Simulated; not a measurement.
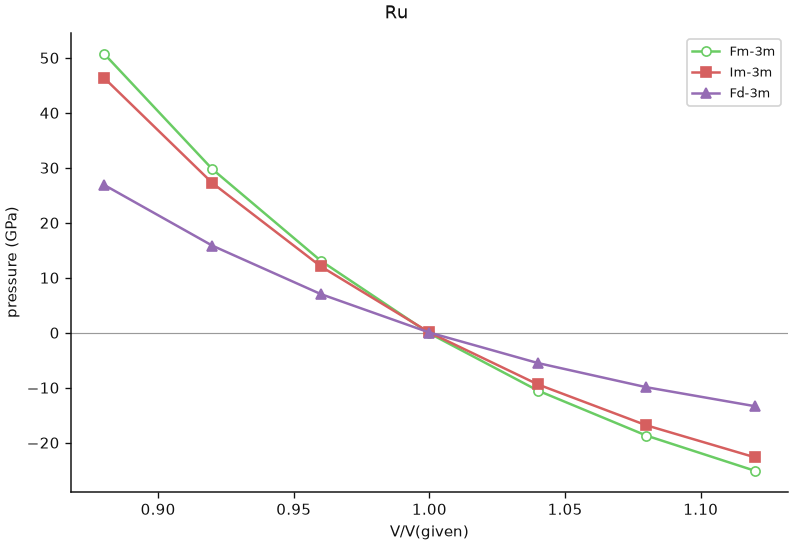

The picture above shows the pressure against V/V(given), with one curve for each structure, for Ru.

Calculation: plane-wave DFT, scalar-relativistic PAW made under PBE with cores redone for the functional, no dispersion; the given relaxed cell is scaled uniformly, energy at zero smearing counts from the unscaled cell, pressure at the given Fermi-Dirac smearing is positive in compression. Level: revPBE, no spin polarisation.

```csv
setting,value
wave cutoff,420 eV
smearing width,0.1 eV
```

Settings that differ: Fm-3m: k mesh 16×16×16; Im-3m: k mesh 16×16×16; Fd-3m: k mesh 11×11×11; V(given) differs: Fm-3m 14.00 Å³/atom, Im-3m 14.41 Å³/atom, Fd-3m 20.55 Å³/atom.

Tabulate the plotted points.

Fm-3m:
```
V/V(given)  pressure (GPa)
      0.88           50.81
      0.92           29.76
      0.96           13.09
      1.00           -0.10
      1.04          -10.51
      1.08          -18.70
      1.12          -25.10
```

Im-3m:
```
V/V(given)  pressure (GPa)
      0.88           46.41
      0.92           27.24
      0.96           12.07
      1.00            0.07
      1.04           -9.39
      1.08          -16.83
      1.12          -22.65
```

Fd-3m:
```
V/V(given)  pressure (GPa)
      0.88           26.93
      0.92           15.85
      0.96            7.04
      1.00            0.05
      1.04           -5.50
      1.08           -9.90
      1.12          -13.35
```

Time and hardware: 21 timed runs behind this (revPBE equation of state) took 0.91 to 1.9 s of wall time each (median 1 s), on 2 threads of Arm Neoverse V1. The hosts were shared with other jobs. The program was a development build.
